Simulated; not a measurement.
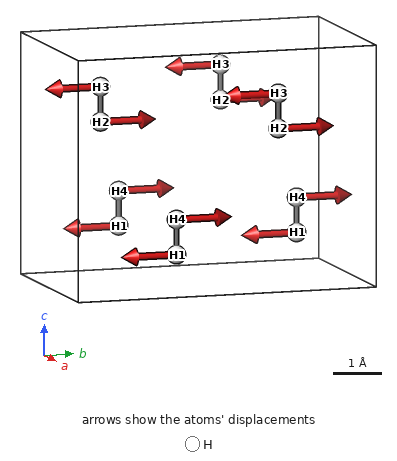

One vibrational mode of a crystal of H (a generated structure) at the zone centre. The red arrows are the displacements of the atoms (eigenvector over the root of the mass), of arbitrary overall length and sign. A ball-and-stick model of the conventional cell (2 times the calculation's cell), seen slightly off an axis. Lengths and directions refer to the drawn axes.

Computed with DFT PBE, scalar-relativistic, plane waves, PAW. Settings: plane-wave cutoff 420 eV; k-point mesh 8 × 8 × 6; occupations fixed; no spin polarisation.

Frequencies are those without the non-analytic (LO–TO) term.

Question: Give the symmetry, activity and frequency of this mode.

Answer: This is the B₁u mode at 11.0i meV, optical level 2 of 8, counted from below (close levels taken together), infrared-active by symmetry. All motion is along b; atoms of one kind move against one another, with no net shift of their sublattice; the H–H bond lengths don't change to first order, so for these it is a bending, tilting or sliding motion. The frequency is imaginary, so the structure is unstable against this distortion. Freezing in the drawn pattern lowers the space group from Cmcm to Cmc2₁ (No. 36).

Limits of the set-up: without a dispersion correction the spacing of layers or molecules that only dispersion holds together is unreliable.

Cost: the PBE phonon run behind this needed 83 s on one thread of Intel Xeon at 2.5 GHz (Skylake/Cascade Lake), with a peak memory of 0.55 GiB. Command: `dft run input.yaml --threads 1 --pin off --max-ram 2560MiB --backend cpu --events-out ev --progress --plain --runs-dir out`. The host was shared, and the program was a development build.
